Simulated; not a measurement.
## Geometry relaxation, with input and output: BaO

- system: BaO (P6₃/mmc, 12 atoms in the cell)
- method: DFT PBE, scalar-relativistic, plane waves, PAW, no spin polarisation

The structure was made by a generator, so it may or may not be a known phase.

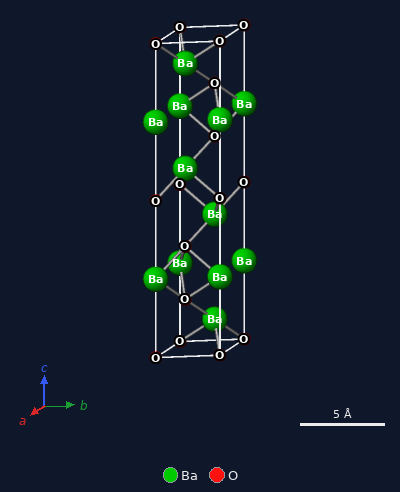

*The starting structure (ball-and-stick view of the cell of the calculation, seen slightly off an axis).*

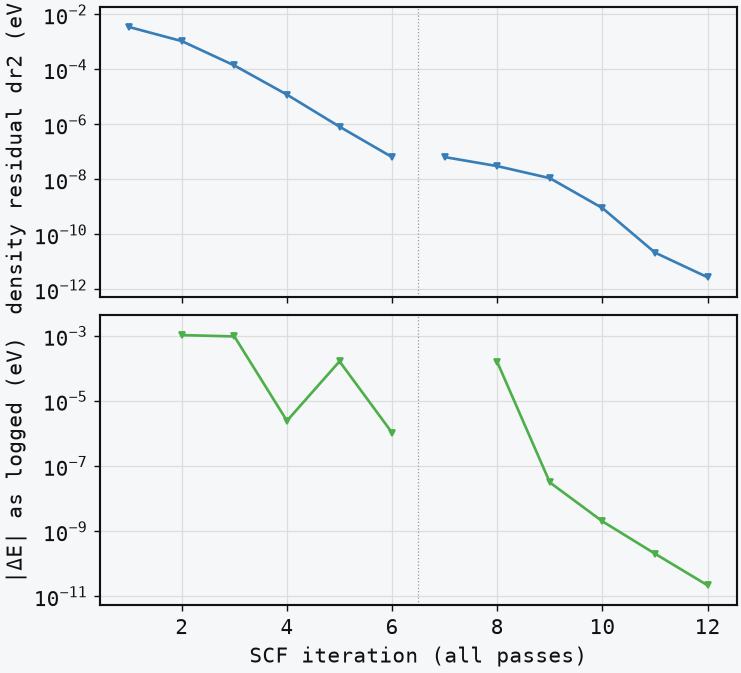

*Convergence of the self-consistent field: density residual dr2 and size of the energy change against the SCF iteration. The dotted lines part the SCF passes of the relaxation: geometry steps, rejected trials and re-solves on a re-selected basis.*

The passes take 6 and 6 iterations.

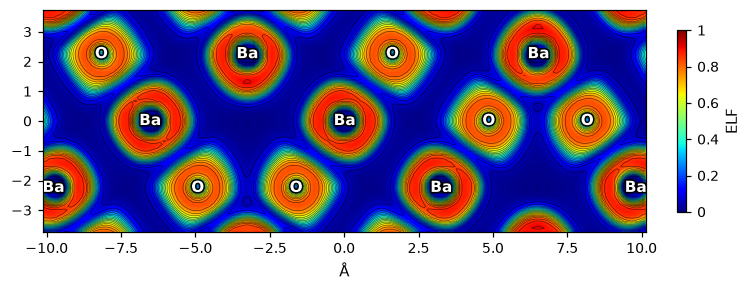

*Electron localisation function on the (110) plane of the conventional cell.*

Atoms in the plane: Ba and O. The strong features right at Ba lie inside the PAW spheres (semicore, d or f shells) and say nothing about bonding. In a PAW calculation such maps are meaningful between the atoms, not at the nuclei.

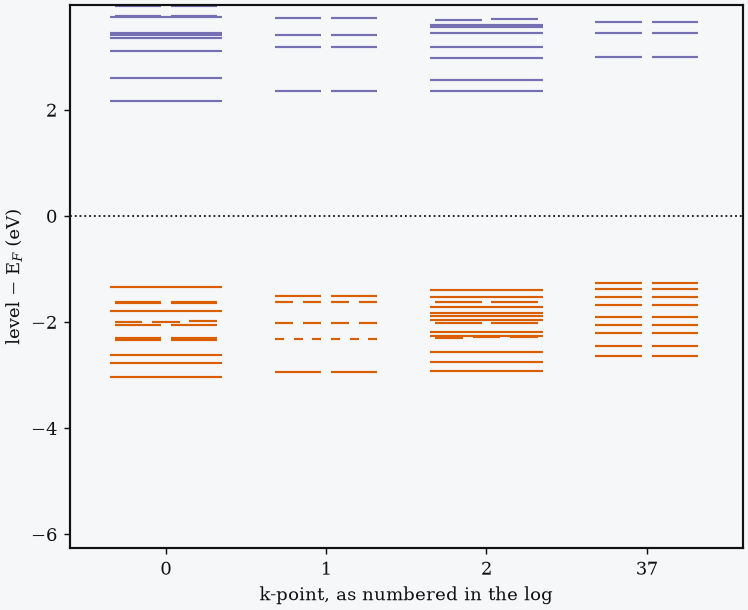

*Kohn–Sham levels near the Fermi level (dotted) at the few k-points that the log prints; levels within 0.02 eV of each other stand side by side.*

Among these points the highest filled and lowest empty levels are 3.43 eV apart; the gap on the full mesh, 2.41 eV, has an edge at a point that isn't printed.

The input and output of the run follow.

**Input**
```yaml
crystal:
  lattice:
    - [3.8948293, 0.0, 0.0]
    - [-1.9474147, 3.3730212, 0.0]
    - [0.0, 0.0, 19.5701388]
  atoms:
    - { symbol: Ba, position: [0.6666667, 0.3333333, 0.917022] }
    - { symbol: Ba, position: [0.3333333, 0.6666667, 0.417022] }
    - { symbol: Ba, position: [0.3333333, 0.6666667, 0.082978] }
    - { symbol: Ba, position: [0.6666667, 0.3333333, 0.582978] }
    - { symbol: Ba, position: [0.0, 0.0, 0.25] }
    - { symbol: Ba, position: [0.0, 0.0, 0.75] }
    - { symbol: O, position: [0.6666667, 0.3333333, 0.334543] }
    - { symbol: O, position: [0.3333333, 0.6666667, 0.834543] }
    - { symbol: O, position: [0.3333333, 0.6666667, 0.665457] }
    - { symbol: O, position: [0.6666667, 0.3333333, 0.165457] }
    - { symbol: O, position: [0.0, 0.0, 0.0] }
    - { symbol: O, position: [0.0, 0.0, 0.5] }
basis:
  ecutwfc: 420
kpoints:
  mp_grid: { grid: [12, 12, 2] }
hamiltonian:
  xc: pbe
scf:
  occupations: { method: gaussian, width: 0.02 }
output:
  forces: true
  stress: true
  eigenvalues: true
  write_density: true
  write_potential: true
  elf: true
  volumetric_format: npy
relax:
  adjacent_minimum: "off"
  f_tol: 0.01
  max_steps: 80
  cell: { stress_tol: 0.05 }
```

Launch command:
```bash
dft run input.yaml --threads 4 --pin off --max-ram 8192MiB --backend cpu --events-out ev --progress --plain --runs-dir out
```

**What the program printed**
```
Engine: dft, aarch64-unknown-linux-gnu
Pseudopotentials: kind: paw
Pseudopotential: Ba, paw, valence charge 10, recommended cutoff 420 eV (normal), Ba.paw
Pseudopotential: O, paw, valence charge 6, recommended cutoff 420 eV (normal), O.paw
Functional definition: PBE
  parameter kappa = 0.804
  parameter beta = 0.06672455060314922
  exchange = pbe_x(kappa = kappa, mu = beta*pi^2/3)
  correlation = pbe_c(beta = beta)
Crystal: 12 atoms, lattice volume = 257.100 Å³
Basis set: ecut = 420 eV, 5117 PW (Γ), exchange–correlation on 54×54×270 points (8 copies of the dense FFT grid, shifted against one another)
Bands: 60, of which v1, the nominal top of the filled ones, is band 48 counted from 1 (47 counted from 0)
Symmetry: 24 space group operations
Space group: P63/mmc (ITA 194), of the structure as read, at distance tolerance 6.4e-5 Å
k-points: 38 of 288
Non-local potential: Ba, projectors of the file, l = 0: 3, l = 1: 2, l = 2: 2, l = 3: 2
Non-local potential: O, projectors of the file, l = 0: 2, l = 1: 2, l = 2: 1
PAW form: soft (Blöchl's): semilocal exchange-correlation on the pseudo side does not see the compensation charge
PAW one-centre angular grid: Ba, 194 points (default); XC on 64 Gauss nodes
PAW one-centre angular grid: O, 110 points (default); XC on 64 Gauss nodes
Initial density: superposition of atomic densities (neutral atoms: chi_scale 0, normalization atom), corrected by the library's trained network
Initial wavefunctions: pseudopotential atomic-orbital guess
Functional: x = pbe(κ = 0.804, μ = 0.2195149727645171), c = pbe(β = 0.06672455060314922)
SCF iter   1: F=—  HF=-39117.146019 eV  |F-HF|=—  |Δ(HF+E_count)|=         —  Δρ=1.23e-3  dr2=3.45e-3  ethr=1.77e-3  ⟨swp⟩=10.8  Hψ=12606  notcnv=0  defer=18
preconditioner: auto → Resta (q_TF=auto, 2.315 Å⁻¹)  ε∞=4.1  [insulator: Δε(μ)=2.405 eV  Ē_g=11.973 eV  σ=0.020 eV  W_gap=1.00  n_scr=68 (ndim 8)  ℏωp=21.2 eV  f_vac=0.000  D(μ)=0.00/eV (n_scr^D=0)  ε∞_Penn≈4.1]
SCF iter   2: F=—  HF=-39117.147067 eV  |F-HF|=—  |Δ(HF+E_count)|=   1.05e-3  Δρ=6.31e-4  dr2=1.06e-3  ethr=3.59e-6  ⟨swp⟩=2.5  Hψ=4712  notcnv=0  defer=203
SCF iter   3: F=—  HF=-39117.148022 eV  |F-HF|=—  |Δ(HF+E_count)|=   9.55e-4  Δρ=2.32e-4  dr2=1.38e-4  ethr=1.10e-6  ⟨swp⟩=2.1  Hψ=3649  notcnv=0  defer=203
SCF iter   4: F=—  HF=-39117.148025 eV  |F-HF|=—  |Δ(HF+E_count)|=   2.45e-6  Δρ=6.43e-5  dr2=1.20e-5  ethr=1.44e-7  ⟨swp⟩=2.0  Hψ=2769  notcnv=0  defer=203
SCF iter   5: F=—  HF=-39117.148188 eV  |F-HF|=—  |Δ(HF+E_count)|=   1.64e-4  Δρ=1.46e-5  dr2=8.21e-7  ethr=1.25e-8  ⟨swp⟩=2.0  Hψ=3866  notcnv=0  defer=203
SCF iter   6: F=-39117.148190 eV  HF=-39117.148189 eV  |F-HF|=4.40e-8  |Δ(HF+E_count)|=   1.05e-6  Δρ=4.18e-6  dr2=6.41e-8  ethr=1.04e-10  ⟨swp⟩=14.2  Hψ=18965  notcnv=0
SCF 1 converged in 6 iterations: F = -39117.148190 eV  dr2 = 6.41e-8
  greatest PAW one-centre occupation: 0.955 electrons in one spin orbital (limit 2), on the Ba atom at site 3 (counted from 0), in its partial waves of l = 0
relax step   1: F+E_penalty+E_count = -39117.14818950 eV  Δ(F+E_penalty+E_count) = +0.000e0 eV  max|allowed force component| = 5.904e-4 eV/Å  Δτ_max = 0.0000 Å  P = -0.009 GPa  Ω = 257.100 Å³  (6 SCF iters, dr2 threshold 1.00e-7 eV, accepted)
Initial density: handed on by an earlier stage of this run
Initial wavefunctions: pseudopotential atomic-orbital guess (no wavefunctions were taken with the density)
iter 1 solved again at ethr=4.35e-7 eV; its pass at ethr=3.10e-3 eV (dr2=4.17e-4 eV) is discarded
SCF iter   1: F=—  HF=-39117.148033 eV  |F-HF|=—  |Δ(HF+E_count)|=         —  Δρ=4.18e-6  dr2=6.43e-8  ethr=4.35e-7  ⟨swp⟩=3.7  Hψ=18143  notcnv=0
eigensolver tolerance schedule: the retry pair's looser diagonalisation over-reported the residual by 6490.63 of it (diagonalisation noise at 10.12 of the residual, at the tolerance the schedule requests for it); recorded, not acted on — ethr = c·dr2/N_el stays at c = 1.0e-1
preconditioner: auto → Resta (q_TF=auto, 2.315 Å⁻¹)  ε∞=4.1  [insulator: Δε(μ)=2.413 eV  Ē_g=11.978 eV  σ=0.020 eV  W_gap=1.00  n_scr=68 (ndim 8)  ℏωp=21.2 eV  f_vac=0.002  D(μ)=0.00/eV (n_scr^D=0)  ε∞_Penn≈4.1]
SCF iter   2: F=—  HF=-39117.148189 eV  |F-HF|=—  |Δ(HF+E_count)|=   1.56e-4  Δρ=2.64e-6  dr2=3.02e-8  ethr=6.69e-11  ⟨swp⟩=2.8  Hψ=4364  notcnv=0
SCF iter   3: F=—  HF=-39117.148190 eV  |F-HF|=—  |Δ(HF+E_count)|=   3.14e-8  Δρ=2.09e-6  dr2=1.10e-8  ethr=3.14e-11  ⟨swp⟩=2.0  Hψ=3659  notcnv=0
SCF iter   4: F=—  HF=-39117.148190 eV  |F-HF|=—  |Δ(HF+E_count)|=   2.01e-9  Δρ=5.46e-7  dr2=8.99e-10  ethr=1.14e-11  ⟨swp⟩=2.0  Hψ=3278  notcnv=0
iter 5 did not close the SCF: its close was put off for the readings that it lacked (scf_convergence_deferred on its scf_iter line)
SCF iter   5: F=-39117.148190 eV  HF=-39117.148190 eV  |F-HF|=2.91e-11  |Δ(HF+E_count)|=  2.04e-10  Δρ=8.90e-8  dr2=2.16e-11  ethr=1.00e-12  ⟨swp⟩=2.1  Hψ=3860  notcnv=0
SCF iter   6: F=-39117.148190 eV  HF=-39117.148190 eV  |F-HF|=2.18e-11  |Δ(HF+E_count)|=  2.18e-11  Δρ=3.10e-8  dr2=2.74e-12  ethr=1.00e-12  ⟨swp⟩=5.1  Hψ=10765  notcnv=0
SCF 2 converged in 6 iterations: F = -39117.148190 eV  dr2 = 2.74e-12
relax step   2: F+E_penalty+E_count = -39117.14818952 eV  Δ(F+E_penalty+E_count) = -2.232e-8 eV  max|allowed force component| = 6.242e-4 eV/Å  Δτ_max = 0.0000 Å  P = -0.009 GPa  Ω = 257.100 Å³  stress off target by 1.29e-2 GPa  SCF on the basis re-selected at this cell (its energy is not comparable with the rows above)  (6 SCF iters)
basis re-selected at this cell: Δ(F+E_penalty+E_count) = -2.232e-8 eV, ΔP = -0.000 GPa vs the last step (what re-selecting the basis moved, of the pressure what is left beyond the Pulay correction that the steps carried, after the strain that the cell walked since its last selection, with what the two solves' SCF thresholds leave and, on support functions, any second-order correction that the steps lacked; it is no measure of the basis error at this ecutwfc). This SCF's stress stands 1.29e-2 GPa from its target on what of the cell is left free (relax.cell.stress_tol is 5.00e-2 GPa) and its largest allowed force component is 6.24e-4 eV/Å (relax.f_tol is 1.00e-2 eV/Å): within both
SCF converged after 6 iterations
Free energy (F): -39117.148190 eV
Harris-Foulkes:  -39117.148190 eV  (|F-HF|=2.18e-11)
Internal energy: -39117.148190 eV  (E = F + TS)
E sigma→0 (E₀):  -39117.148190 eV
Fermi energy:    9.553197 eV
--- Per-component energies (eV) ---
  E_band       = -98.180682
  E_kinetic    = 2067.108000
  E_local      = -3402.125797  (includes V_loc(G=0)·N_el)
  E_nonlocal   = 629.969406
  E_hartree    = 1212.905972
  E_xc         = -1463.103047
  E_vxc        = -1394.162588  (∫ρ·V_xc dr)
  E_paw        = -32300.180890  (= ΣΔE_a)
  E_vpaw       = -424.795870  (= ΣTr[D̂ρ^β])
  E_aug_tail   = 0.014261  (compensation charges beyond the density's cutoff)
  E_ewald      = -5861.736097
  E_smearing   = -0.000000  (= −TS)
  E_closure    = -0.000000  (closes the sum)
  Σ components = -39117.148190   (vs F -39117.148190, Δ=0.00e0)
--- Forces (eV/Å), atoms counted from 1 ---
  atom   1  Ba    -0.00000000     0.00000000     0.00029433
  atom   2  Ba     0.00000000     0.00000000     0.00029433
  atom   3  Ba     0.00000000    -0.00000000    -0.00029433
  atom   4  Ba    -0.00000000     0.00000000    -0.00029433
  atom   5  Ba     0.00000000     0.00000000     0.00000000
  atom   6  Ba    -0.00000000     0.00000000     0.00000000
  atom   7  O      0.00000000     0.00000000    -0.00062423
  atom   8  O     -0.00000000     0.00000000    -0.00062423
  atom   9  O     -0.00000000    -0.00000000     0.00062423
  atom  10  O      0.00000000     0.00000000     0.00062423
  atom  11  O     -0.00000000     0.00000000     0.00000000
  atom  12  O     -0.00000000     0.00000000    -0.00000000
  max |Σ_I F_I| component: 3.49e-18 eV/Å
--- Stress (GPa, compression-positive) ---
       -0.006811       0.000000       0.000000
       -0.000000      -0.006811       0.000000
        0.000000       0.000000      -0.012880
  P = ⅓ Tr σ = -0.0088 GPa (-0.088 kbar)
--- Band table (eV; the first three rows and the last of 38) ---
  k-point 0: bands = ["-17.4480", "-17.4403", "-17.2151", "-17.1873", "-17.0965", "-17.0762", "-7.2076", "-7.0353", "-7.0342", "-6.7252", "-6.6476", "-6.5111", "-2.1375", "-2.1363", "-2.1142", "-2.1142", "-2.1135", "-2.1135", "-1.9437", "-1.9241", "-1.8705", "-1.8629", "-1.8629", "-1.8583", "-1.8583", "-1.8505", "-1.8116", "-1.8116", "-1.8076", "-1.8076", "6.5230", "6.7728", "6.9351", "7.2217", "7.2217", "7.2490", "7.2490", "7.5008", "7.5008", "7.5515", "7.5515", "7.5662", "7.7558", "7.9120", "7.9120", "7.9350", "7.9350", "8.2115", "11.7178", "12.1463", "12.6540", "12.9031", "12.9719", "13.0077", "13.3008", "13.3210", "13.3281", "13.5020", "13.5020", "13.6976"]
  k-point 1: bands = ["-17.4443", "-17.4443", "-17.2022", "-17.2022", "-17.0852", "-17.0852", "-7.1612", "-7.1612", "-6.8639", "-6.8639", "-6.5555", "-6.5555", "-2.1369", "-2.1369", "-2.1138", "-2.1138", "-2.1138", "-2.1138", "-1.9352", "-1.9352", "-1.8607", "-1.8607", "-1.8607", "-1.8607", "-1.8592", "-1.8592", "-1.8095", "-1.8095", "-1.8095", "-1.8095", "6.6029", "6.6029", "7.2262", "7.2262", "7.2345", "7.2345", "7.2345", "7.2345", "7.5267", "7.5267", "7.5267", "7.5267", "7.9240", "7.9240", "7.9240", "7.9240", "8.0519", "8.0519", "11.9154", "11.9154", "12.7319", "12.7319", "12.9561", "12.9561", "13.2800", "13.2800", "13.5761", "13.5761", "13.5761", "13.5761"]
  k-point 2: bands = ["-17.4354", "-17.4283", "-17.2019", "-17.1759", "-17.0871", "-17.0679", "-7.1790", "-7.0221", "-7.0220", "-6.7468", "-6.6694", "-6.5517", "-2.2007", "-2.1890", "-2.1804", "-2.1740", "-2.1414", "-2.1391", "-1.9820", "-1.9786", "-1.9407", "-1.9221", "-1.8974", "-1.8864", "-1.8601", "-1.8534", "-1.8231", "-1.8210", "-1.8197", "-1.8124", "6.6352", "6.8062", "6.9829", "7.2538", "7.2619", "7.2639", "7.2962", "7.3567", "7.5335", "7.5416", "7.5866", "7.6595", "7.7260", "7.8282", "7.9209", "7.9230", "8.0318", "8.1610", "11.9004", "12.1239", "12.5340", "12.7440", "13.0067", "13.1113", "13.1610", "13.2525", "13.2593", "13.6285", "13.6754", "13.8055"]
  k-point 37: bands = ["-17.2313", "-17.2313", "-16.9594", "-16.9594", "-16.9593", "-16.9593", "-7.1026", "-7.1026", "-6.9129", "-6.9129", "-6.8043", "-6.8043", "-3.1312", "-3.1312", "-2.8724", "-2.8724", "-2.8174", "-2.8174", "-2.5481", "-2.5481", "-2.4764", "-2.4764", "-2.3901", "-2.3901", "-2.0630", "-2.0630", "-2.0621", "-2.0621", "-2.0265", "-2.0265", "6.9132", "6.9132", "7.0986", "7.0986", "7.3445", "7.3445", "7.4877", "7.4877", "7.6516", "7.6516", "7.8742", "7.8742", "8.0157", "8.0157", "8.1728", "8.1728", "8.2865", "8.2865", "12.5536", "12.5536", "13.0002", "13.0002", "13.2152", "13.2152", "13.5368", "13.5368", "13.8644", "13.8644", "14.3209", "14.3209"]
--- Relaxed structure (1 steps of the walk, 1 accepted, 1 SCFs on fresh bases) ---
  F+E_penalty+E_count = -39117.14818952 eV   max|allowed force component| = 6.242e-4 eV/Å   (the final SCF, on the basis selected at the relaxed cell)
  cell:  # Å, volume = 257.0996 Å³
    - [3.894829347802315, 2.886751341973389e-8, 0.0]
    - [-1.9474146989011574, 3.373021144168225, 0.0]
    - [0.0, 0.0, 19.5701388]
  atoms:
    - { symbol: Ba, position: [0.6666666666666667, 0.3333333333333333, 0.9170220000000002] }
    - { symbol: Ba, position: [0.33333333333333337, 0.6666666666666666, 0.41702200000000006] }
    - { symbol: Ba, position: [0.33333333333333337, 0.6666666666666666, 0.08297800000000001] }
    - { symbol: Ba, position: [0.6666666666666667, 0.3333333333333333, 0.5829780000000001] }
    - { symbol: Ba, position: [0.0, 0.0, 0.25000000000000006] }
    - { symbol: Ba, position: [0.0, 0.0, 0.7500000000000002] }
    - { symbol: O, position: [0.6666666666666667, 0.3333333333333333, 0.33454300000000003] }
    - { symbol: O, position: [0.33333333333333337, 0.6666666666666666, 0.8345430000000003] }
    - { symbol: O, position: [0.33333333333333337, 0.6666666666666666, 0.6654570000000002] }
    - { symbol: O, position: [0.6666666666666667, 0.3333333333333333, 0.16545700000000002] }
    - { symbol: O, position: [0.0, 0.0, 0.0] }
    - { symbol: O, position: [0.0, 0.0, 0.5000000000000001] }
```

**Trajectory as extended XYZ (Å, eV, eV/Å), 2 frames, from step=1 to step=2**
```
12
Lattice="3.8948 0.0000 0.0000 -1.9474 3.3730 0.0000 0.0000 0.0000 19.5701" Properties=species:S:1:pos:R:3:forces:R:3 step=1 energy=-39117.14819 pressure_GPa=-0.01
Ba    1.9474    1.1243   17.9462    0.0000   0.0000   0.0003
Ba    0.0000    2.2487    8.1612    0.0000   0.0000   0.0003
Ba    0.0000    2.2487    1.6239    0.0000   0.0000  -0.0003
Ba    1.9474    1.1243   11.4090    0.0000   0.0000  -0.0003
Ba    0.0000    0.0000    4.8925    0.0000   0.0000   0.0000
Ba    0.0000    0.0000   14.6776    0.0000   0.0000   0.0000
O     1.9474    1.1243    6.5471    0.0000   0.0000  -0.0006
O     0.0000    2.2487   16.3321    0.0000   0.0000  -0.0006
O     0.0000    2.2487   13.0231    0.0000   0.0000   0.0006
O     1.9474    1.1243    3.2380    0.0000   0.0000   0.0006
O     0.0000    0.0000    0.0000    0.0000   0.0000   0.0000
O     0.0000    0.0000    9.7851    0.0000   0.0000   0.0000
12
Lattice="3.8948 0.0000 0.0000 -1.9474 3.3730 0.0000 0.0000 0.0000 19.5701" Properties=species:S:1:pos:R:3:forces:R:3 step=2 energy=-39117.14819 pressure_GPa=-0.01
Ba    1.9474    1.1243   17.9462    0.0000   0.0000   0.0003
Ba    0.0000    2.2487    8.1612    0.0000   0.0000   0.0003
Ba    0.0000    2.2487    1.6239    0.0000   0.0000  -0.0003
Ba    1.9474    1.1243   11.4090    0.0000   0.0000  -0.0003
Ba    0.0000    0.0000    4.8925    0.0000   0.0000   0.0000
Ba    0.0000    0.0000   14.6776    0.0000   0.0000   0.0000
O     1.9474    1.1243    6.5471    0.0000   0.0000  -0.0006
O     0.0000    2.2487   16.3321    0.0000   0.0000  -0.0006
O     0.0000    2.2487   13.0231    0.0000   0.0000   0.0006
O     1.9474    1.1243    3.2380    0.0000   0.0000   0.0006
O     0.0000    0.0000    0.0000    0.0000   0.0000   0.0000
O     0.0000    0.0000    9.7851    0.0000   0.0000   0.0000
```

**Key numbers**

```csv
quantity,value
outcome,converged
space group (tolerance 0.01 Å),P6₃/mmc (194)
electrons treated,96
free energy,−39117.1482 eV
Fermi energy,9.553 eV
gap on the k-point mesh,2.41 eV
pressure,−0.01 GPa
final volume,257.10 Å³
largest force (length of the vector) at the end,0.001 eV/Å
final cell,"a = 3.895 Å, b = 3.895 Å, c = 19.570 Å, α = 90.00°, β = 90.00°, γ = 120.00°"
hardware,"4 threads of Arm Neoverse V2, 24 GiB of memory available, shared host"
wall time,20 s (CPU time 79 s)
peak memory,0.95 GiB
```
